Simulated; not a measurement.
Single-point calculation of B4C

B4C (5 atoms in the cell), computed with DFT, PBE, plane waves, PAW, spin-polarised.

The structure was made by a generator; it need not be a known phase. Some settings of this run were made unusual or wrong on purpose. Figures and captions count atoms from 1; the log counts them from 0 in places.

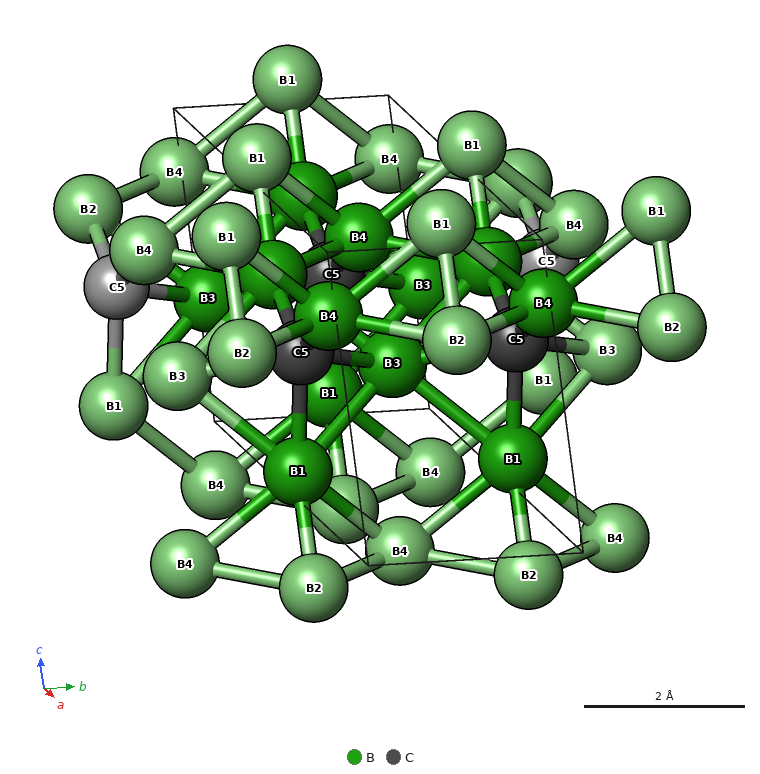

Figure 1. The structure (ball-and-stick view of the cell 2 times as large as that of the calculation, set on its symmetry axes, seen slightly off an axis; neighbours outside the cell are drawn fainter; atoms are numbered from 1 in the order of the input).

## Outcome

- outcome: converged
- space group (tolerance 0.01 Å): Cm (8)
- electrons treated: 16
- free energy: −872.3805 eV
- Fermi energy: 8.966 eV
- gap on the k-point mesh: none (metallic)
- net moment of the cell: 0.00 μB
- integrated absolute moment: 0.00 μB
- pressure: −0.01 GPa
- largest force (length of the vector): 0.009 eV/Å
- hardware: 1 thread of Intel Xeon @ 2.50GHz (Skylake/Cascade Lake), 189 GiB of memory available, shared host
- wall time: 4.2 min
- peak memory: 0.93 GiB

## Notes

This input holds a deliberate fault: a spin that needn't suit the system (`magnetization`). The run converged; whether the setting changed the result can't be told without a sound run beside it. The program warns: starting moments were lost or changed.

## Input
```yaml
crystal:
  lattice:
    - [3.9373250759, -1.3905031466, -0.0024929477]
    - [3.9373250759, 1.3905031466, -0.0024929477]
    - [-2.0994161169, 0.0, 3.5512793197]
  atoms:
    - { symbol: B, position: [0.4298044271, 0.4298044271, 0.8969479046] }
    - { symbol: B, position: [0.4271776612, 0.4271776612, 0.2672657426] }
    - { symbol: B, position: [0.9279452174, 0.9279452174, 0.5713633324] }
    - { symbol: B, position: [0.0541988814, 0.0541988814, 0.2281226963] }
    - { symbol: C, position: [0.2916521615, 0.2916521615, 0.4532979929] }
basis:
  ecutwfc: 420
kpoints:
  mp_grid: { grid: [14, 14, 10] }
hamiltonian:
  xc: pbe
scf:
  occupations: { method: gaussian, width: 0.1 }
  max_iter: 100
output:
  forces: true
  eigenvalues: true
  stress: true
magnetization:
  spin_polarized: true
  initial_magnetization: 7
```

Launched with:
```bash
dft run input.yaml --threads 1 --pin off --max-ram 2560MiB --backend cpu --events-out ev --progress --plain --runs-dir out
```

## What the program printed
```
Engine: dft, x86_64-unknown-linux-gnu
Pseudopotentials: kind: paw
Pseudopotential: B, paw, valence charge 3, recommended cutoff 420 eV (normal), B.paw
Pseudopotential: C, paw, valence charge 4, recommended cutoff 420 eV (normal), C.paw
Functional definition: PBE
  parameter kappa = 0.804
  parameter beta = 0.06672455060314922
  exchange = pbe_x(kappa = kappa, mu = beta*pi^2/3)
  correlation = pbe_c(beta = beta)
Crystal: 5 atoms, lattice volume = 38.871 Å³
Basis set: ecut = 420 eV, 761 PW (Γ), exchange–correlation on 60×60×60 points (8 copies of the dense FFT grid, shifted against one another)
Bands: 17, of which v1, the nominal top of the filled ones, is band 8 counted from 1 (7 counted from 0)
Symmetry: 2 space group operations
Space group: Cm (ITA 8), of the structure as read, at distance tolerance 3.4e-5 Å
Magnetic group: BNS 8.32 (UNI 39), of the structure as read, at distance tolerance 3.4e-5 Å
k-points: 534 of 1960 (time reversal used)
Non-local potential: B, projectors of the file, l = 0: 2, l = 1: 2, l = 2: 1
Non-local potential: C, projectors of the file, l = 0: 2, l = 1: 2, l = 2: 1
PAW form: soft (Blöchl's): semilocal exchange-correlation on the pseudo side does not see the compensation charge
PAW one-centre angular grid: B, 110 points (default); XC on 64 Gauss nodes
PAW one-centre angular grid: C, 110 points (default); XC on 64 Gauss nodes
Initial density: superposition of atomic densities (chi_scale 0.1, normalization cell, long waves kept (reshape's long-wave potential 0.01 eV rms))
Starting moments: Σ|m| = 7 μB on 5 of 5 sites
Initial wavefunctions: pseudopotential atomic-orbital guess
Functional: x = pbe(κ = 0.804, μ = 0.2195149727645171), c = pbe(β = 0.06672455060314922)
SCF iter   1: F=—  HF=-851.010159 eV  |F-HF|=—  |Δ(HF+E_count)|=         —  Δρ=4.87e-2 (↑4.87e-2 ↓4.15e-2)  dr2=2.90e0  dr2_m=2.50e-1  M=7.000 μB ∫|m|=7.000 μB  β_m=1.00  ethr=3.10e-3  ⟨swp⟩=6.5  Hψ=95634  notcnv=0
preconditioner: auto → none  [metal: Δε(μ)=0.001 eV  Ē_g=13.473 eV  σ=0.100 eV  W_gap=0.01  n_scr=6 (ndim 8)  ℏωp=23.3 eV  f_vac=0.000  D(μ)=1.45/eV (n_scr^D=10)  sad-step TF]
SCF iter   2: F=—  HF=-869.928469 eV  |F-HF|=—  |Δ(HF+E_count)|=         —  Δρ=1.16e-1 (↑9.32e-2 ↓1.16e-1)  dr2=4.07e0  dr2_m=3.28e0  M=0.484 μB ∫|m|=0.539 μB  β_m=0.30  ethr=3.10e-3  ⟨swp⟩=2.6  Hψ=42943  notcnv=0  defer=1921
Mixer restart at iter 2: flushing history
SCF iter   3: F=—  HF=-870.573169 eV  |F-HF|=—  |Δ(HF+E_count)|=   6.45e-1  Δρ=7.91e-2 (↑6.73e-2 ↓7.91e-2)  dr2=8.77e-1  dr2_m=1.74e0  M=0.326 μB ∫|m|=0.378 μB  β_m=0.30  ethr=3.10e-3  ⟨swp⟩=2.9  Hψ=36868  notcnv=0  defer=1957
SCF iter   4: F=—  HF=-871.276992 eV  |F-HF|=—  |Δ(HF+E_count)|=   7.04e-1  Δρ=5.25e-2 (↑5.00e-2 ↓5.25e-2)  dr2=9.31e-2  dr2_m=9.08e-1  M=0.221 μB ∫|m|=0.272 μB  β_m=0.30  ethr=3.10e-3  ⟨swp⟩=3.0  Hψ=40060  notcnv=0  defer=2815
SCF iter   5: F=—  HF=-871.791905 eV  |F-HF|=—  |Δ(HF+E_count)|=   5.15e-1  Δρ=3.68e-2 (↑3.68e-2 ↓3.67e-2)  dr2=6.78e-3  dr2_m=4.78e-1  M=0.138 μB ∫|m|=0.189 μB  β_m=0.30  ethr=5.82e-4  ⟨swp⟩=2.7  Hψ=30554  notcnv=0  defer=2919
SCF iter   6: F=—  HF=-872.074284 eV  |F-HF|=—  |Δ(HF+E_count)|=   2.82e-1  Δρ=2.65e-2 (↑2.65e-2 ↓2.63e-2)  dr2=9.98e-4  dr2_m=2.48e-1  M=0.094 μB ∫|m|=0.141 μB  β_m=0.30  ethr=4.23e-5  ⟨swp⟩=2.1  Hψ=26626  notcnv=0  defer=2919
SCF iter   7: F=—  HF=-872.221199 eV  |F-HF|=—  |Δ(HF+E_count)|=   1.47e-1  Δρ=1.89e-2 (↑1.89e-2 ↓1.89e-2)  dr2=2.32e-4  dr2_m=1.28e-1  M=0.071 μB ∫|m|=0.110 μB  β_m=0.30  ethr=6.24e-6  ⟨swp⟩=2.0  Hψ=23851  notcnv=0  defer=2917
SCF iter   8: F=—  HF=-872.297094 eV  |F-HF|=—  |Δ(HF+E_count)|=   7.59e-2  Δρ=1.36e-2 (↑1.35e-2 ↓1.36e-2)  dr2=3.68e-5  dr2_m=6.53e-2  M=0.058 μB ∫|m|=0.090 μB  β_m=0.30  ethr=1.45e-6  ⟨swp⟩=2.7  Hψ=27038  notcnv=0  defer=2917
Mixer restart at iter 8: flushing history
spin-set hold released at iteration 8 (site moments contracting): the magnetisation degrees of freedom join the quasi-Newton model from the next iteration; the mixer history was flushed
SCF iter   9: F=—  HF=-872.336208 eV  |F-HF|=—  |Δ(HF+E_count)|=   3.91e-2  Δρ=9.74e-3 (↑9.68e-3 ↓9.74e-3)  dr2=2.42e-5  dr2_m=3.36e-2  M=0.048 μB ∫|m|=0.074 μB  β_m=0.65  ethr=2.30e-7  ⟨swp⟩=3.6  Hψ=33959  notcnv=0  defer=2917
SCF iter  10: F=—  HF=-872.379729 eV  |F-HF|=—  |Δ(HF+E_count)|=   4.35e-2  Δρ=9.22e-4 (↑6.44e-4 ↓9.22e-4)  dr2=9.14e-5  dr2_m=2.13e-4  M=0.012 μB ∫|m|=0.028 μB  β_m=0.82  ethr=1.51e-7  ⟨swp⟩=3.7  Hψ=39736  notcnv=0  defer=2919
SCF iter  11: F=—  HF=-872.380279 eV  |F-HF|=—  |Δ(HF+E_count)|=   5.49e-4  Δρ=6.18e-4 (↑6.18e-4 ↓3.06e-4)  dr2=1.40e-4  dr2_m=6.88e-5  M=0.007 μB ∫|m|=0.018 μB  β_m=0.84  ethr=1.51e-7  ⟨swp⟩=3.0  Hψ=29475  notcnv=0  defer=2908
SCF iter  12: F=—  HF=-872.380437 eV  |F-HF|=—  |Δ(HF+E_count)|=   1.58e-4  Δρ=3.86e-4 (↑1.75e-4 ↓3.86e-4)  dr2=7.73e-5  dr2_m=2.37e-5  M=0.004 μB ∫|m|=0.011 μB  β_m=0.82  ethr=1.51e-7  ⟨swp⟩=2.7  Hψ=25909  notcnv=0  defer=2910
SCF iter  13: F=—  HF=-872.380495 eV  |F-HF|=—  |Δ(HF+E_count)|=   5.86e-5  Δρ=1.68e-4 (↑9.58e-5 ↓1.68e-4)  dr2=1.33e-5  dr2_m=4.80e-6  M=0.002 μB ∫|m|=0.005 μB  β_m=0.72  ethr=1.51e-7  ⟨swp⟩=2.0  Hψ=24388  notcnv=0  defer=2902
SCF iter  14: F=—  HF=-872.380508 eV  |F-HF|=—  |Δ(HF+E_count)|=   1.28e-5  Δρ=5.05e-5 (↑4.07e-5 ↓5.05e-5)  dr2=3.95e-7  dr2_m=6.89e-7  M=0.001 μB ∫|m|=0.002 μB  β_m=0.77  ethr=8.30e-8  ⟨swp⟩=2.0  Hψ=23266  notcnv=0  defer=2904
SCF iter  15: F=—  HF=-872.380511 eV  |F-HF|=—  |Δ(HF+E_count)|=   2.49e-6  Δρ=1.52e-5 (↑1.52e-5 ↓1.50e-5)  dr2=1.69e-7  dr2_m=5.36e-8  M=0.000 μB ∫|m|=0.000 μB  β_m=0.70  ethr=2.47e-9  ⟨swp⟩=2.5  Hψ=25053  notcnv=0  defer=2904
SCF iter  16: F=—  HF=-872.380511 eV  |F-HF|=—  |Δ(HF+E_count)|=   1.33e-7  Δρ=5.76e-6 (↑4.06e-6 ↓5.76e-6)  dr2=2.92e-8  dr2_m=4.77e-9  M=0.000 μB ∫|m|=0.000 μB  β_m=0.61  ethr=6.25e-10  ⟨swp⟩=10.5  Hψ=97543  notcnv=0
SCF iter  17: F=—  HF=-872.380511 eV  |F-HF|=—  |Δ(HF+E_count)|=   1.24e-9  Δρ=2.16e-6 (↑2.16e-6 ↓2.10e-6)  dr2=2.82e-10  dr2_m=1.57e-9  M=-0.000 μB ∫|m|=0.000 μB  β_m=0.81  ethr=1.83e-10  ⟨swp⟩=3.4  Hψ=40100  notcnv=0
SCF iter  18: F=—  HF=-872.380511 eV  |F-HF|=—  |Δ(HF+E_count)|=   4.63e-9  Δρ=9.50e-7 (↑4.99e-7 ↓9.50e-7)  dr2=3.18e-10  dr2_m=1.67e-10  M=0.000 μB ∫|m|=0.000 μB  β_m=0.78  ethr=1.76e-12  ⟨swp⟩=3.0  Hψ=38431  notcnv=0
SCF iter  19: F=—  HF=-872.380511 eV  |F-HF|=—  |Δ(HF+E_count)|=  4.51e-10  Δρ=5.79e-7 (↑5.79e-7 ↓2.42e-7)  dr2=3.28e-10  dr2_m=3.24e-11  M=0.000 μB ∫|m|=0.000 μB  β_m=0.65  ethr=1.76e-12  ⟨swp⟩=2.5  Hψ=32805  notcnv=0
SCF iter  20: F=-872.380511 eV  HF=-872.380511 eV  |F-HF|=7.50e-12  |Δ(HF+E_count)|=  8.87e-12  Δρ=1.60e-7 (↑1.24e-7 ↓1.60e-7)  dr2=6.41e-12  dr2_m=6.43e-12  M=0.000 μB ∫|m|=0.000 μB  ethr=1.76e-12  ⟨swp⟩=2.0  Hψ=31005  notcnv=0
SCF 1 converged in 20 iterations: F = -872.380511 eV  dr2 = 6.41e-12
  greatest PAW one-centre occupation: 0.649 electrons in one spin orbital (limit 2), on the C atom at site 4 (counted from 0), in its partial waves of l = 0
```

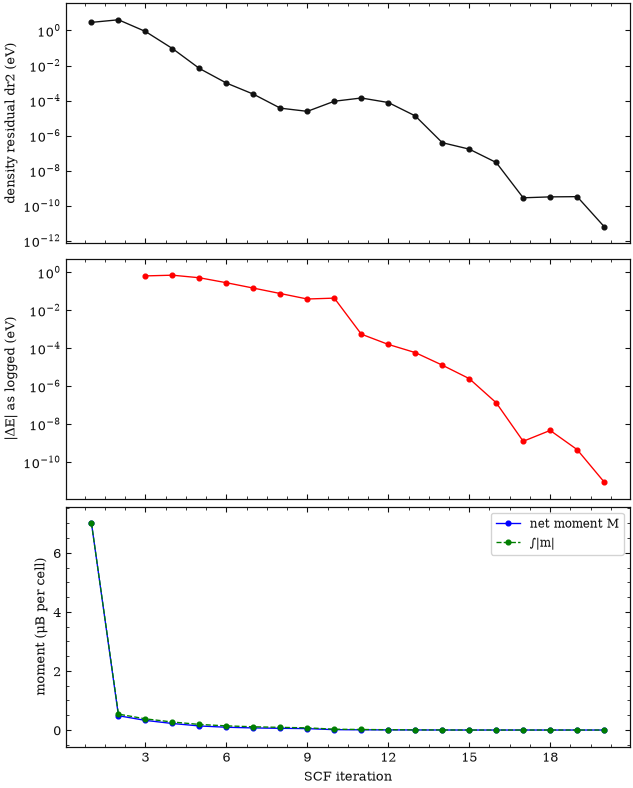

Figure 2. Convergence of the self-consistent field: density residual dr2, size of the energy change and magnetic moment against the SCF iteration. The residual comes down, with one marked jump up, by a factor of about 4, at step 10. The net moment goes from 7.0 to 0.0 μB per cell, and ∫|m| falls to zero.

```
WARN: the starting moments were not kept: the SCF closed with an absolute magnetisation of 4.4e-6 μB, where they sum to 7 μB in size (5 sites). That is at most 0.1 of that sum. Measured as dr2_m measures the in/out step, that magnetisation stands 3.2e-12 eV from none, at or under the dr2_threshold of 1.0e-7 eV: it is no larger than a step whose dr2_m would equal this threshold. The system may hold no moment; this SCF shows only that its start led to no more than that. To try another start: raise the starting moments (crystal.atoms[].spin, magnetization.per_species, magnetization.initial_magnetization, or on a non-collinear deck that types none of these the spinor_matrix: blocks that start its atoms; where the total moment is fixed, keep their sum and leave initial_magnetization as it is; typed ones take the place of any that the run laid by itself, positive ones on a crystal's lanthanoids without a Hubbard term where scf.initial_density.shell_occupations: [] is typed) or, if the notice of its spin-set hold's release reads "site moments contracting" or "site moments show no strong build", lengthen the hold (scf.mixing.spin_hold: { on: { confirm: 4 } }). Each may lead to a state that holds a moment. A second SCF, from the converged charge density, with the starting moments and any scf.initial_density.shell_occupations laid on it anew, would have followed, and was not run: the deck does not ask for one (magnetization.retry_lost_moments is false, the default). To let it run, set magnetization.retry_lost_moments: true and run the deck again, where that key's refused combinations let it; where memory then withholds it, that run's warning says so.
SCF converged after 20 iterations
Magnetization: 0.0000 μB (8.0000 up, 8.0000 down)
Absolute magnetization: 0.0000 μB (∫|ρ↑−ρ↓|, with the PAW one-centre terms)
Spin contamination: 0.0000 ħ² per cell (⟨S²⟩ above its minimum at these occupations)
Per-site moments (μB) at R_I (Å): [(-4.547036526086877e-7, 0.6345731879024945), (5.174693819790099e-7, 0.6345731879024945), (3.164102638857724e-7, 0.6890107869193978), (4.897270933356637e-8, 0.6637947296275509), (-2.7553300716327493e-8, 0.6528193944116302)]
Free energy (F): -872.380511 eV
Harris-Foulkes:  -872.380511 eV  (|F-HF|=7.50e-12)
Internal energy: -872.378868 eV  (E = F + TS)
E sigma→0 (E₀):  -872.379689 eV
Entropy (-TS):   -0.001643 eV (-0.329 meV/atom)
Fermi energy:    8.965800 eV
--- Per-component energies (eV) ---
  E_band       = 19.343283
  E_kinetic    = 290.343142
  E_local      = -279.002908  (includes V_loc(G=0)·N_el)
  E_nonlocal   = 71.619606
  E_hartree    = 83.243778
  E_xc         = -177.111497
  E_vxc        = -212.790800  (∫ρ·V_xc dr)
  E_paw        = -413.606934  (= ΣΔE_a)
  E_vpaw       = -17.313317  (= ΣTr[D̂ρ^β])
  E_aug_tail   = -0.000004  (compensation charges beyond the density's cutoff)
  E_ewald      = -447.864051
  E_smearing   = -0.001643  (= −TS)
  E_closure    = 0.000000  (closes the sum)
  Σ components = -872.380511   (vs F -872.380511, Δ=0.00e0)
--- Forces (eV/Å), atoms counted from 1 ---
  atom   1  B      0.00037375     0.00000000     0.00382415
  atom   2  B     -0.00545058    -0.00000000    -0.00022822
  atom   3  B     -0.00560197     0.00000000     0.00192902
  atom   4  B      0.00833577     0.00000000    -0.00291302
  atom   5  C      0.00234296    -0.00000000    -0.00261144
  max |Σ_I F_I| component: 4.82e-7 eV/Å
--- Stress (GPa, compression-positive) ---
        0.006114       0.000000      -0.004599
        0.000000      -0.031145       0.000000
       -0.004601       0.000000       0.004906
  P = ⅓ Tr σ = -0.0067 GPa (-0.067 kbar)
--- Band table (eV; the first three rows and the last of 1068) ---
  k-point 0 ↑: bands = ["-8.6943", "-2.3309", "0.1222", "1.2534", "3.8510", "4.1858", "4.7890", "7.9409", "9.7348", "13.3390", "14.1837", "15.8950", "16.8620", "17.8337", "18.3429", "19.1255", "21.3714"]
  k-point 1 ↑: bands = ["-8.6370", "-2.6471", "0.3244", "1.1796", "3.8820", "4.0933", "5.0800", "7.8437", "10.0890", "13.2887", "14.1899", "15.8006", "16.8447", "18.0463", "18.1276", "19.0723", "21.2416"]
  k-point 2 ↑: bands = ["-8.4741", "-3.3121", "0.4513", "1.2267", "3.9693", "3.9887", "5.8047", "7.5864", "10.9655", "13.1252", "14.2648", "15.5231", "16.6448", "17.4963", "18.8385", "18.8671", "20.9341"]
  k-point 533 ↓: bands = ["-7.8015", "-4.9410", "-0.0189", "1.4972", "4.0880", "4.9669", "7.1743", "7.4894", "11.9814", "13.1446", "14.5830", "14.8459", "16.1443", "17.1156", "18.4475", "18.4720", "20.2905"]
```
